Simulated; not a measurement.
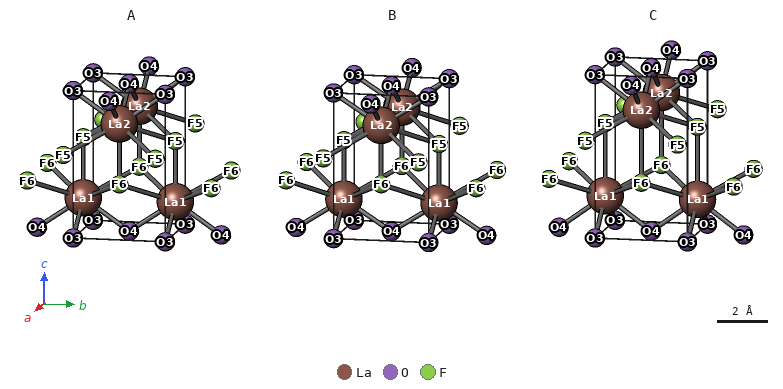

3 geometries from one relaxation of solid LaOF (a generated structure, set up in P4/nmm) (coarse preliminary run), in shuffled order. The picture is a ball-and-stick view of the cell of the calculation, seen slightly off an axis.

Theory: DFT PBEsol, scalar-relativistic, plane waves, PAW. (plane-wave cutoff 420 eV; k-point mesh 6 × 6 × 4; occupations gaussian; smearing width 0.1 eV; no spin polarisation; cell and atoms relaxed; force threshold 0.05 eV/Å; at most 80 steps)

Put them in the order of the run, from the start to the converged end.

Answer. C, A, B. They are steps 0, 2, 7, at +101 meV per atom, +14.7 meV per atom relative to the last. The energy falls by 101 meV per atom in 6 accepted moves (7 points after the start). The largest force component goes from 1.2 to 0.0017 eV/Å. The pressure goes from −6.49 to 0.03 GPa. At 1 point the geometry stayed and the basis and grid were re-selected for the new cell (energy shift of 0.9 meV per atom at most each time). The largest moves relative to the cell, 0.22 Å, are those of F5 and F6. F5 goes along −c. Largest moves by element: F 0.22 Å, La 0.02 Å. O stays in place. Cell: a = b 3.819 → 3.938 Å (+3.1 %), c 6.734 → 6.003 Å (−10.9 %). Volume −5.2 %. Among the contacts that change: La1–F5 2.989 → 2.429 Å, La1–F6 2.871 → 2.982 Å, La1–O3 2.360 → 2.334 Å. Bond angles that change, for instance: La1–O3–La1 108.1° → 115.0°, La1–O3–La2 110.2° → 106.8°, La1–F6–La1 140.4° → 138.1°. The space group stays P4/nmm (No. 129). Cost: 7.9 s on 8 threads of Arm Neoverse V2, with other jobs on the host, peak memory 0.55 GiB.
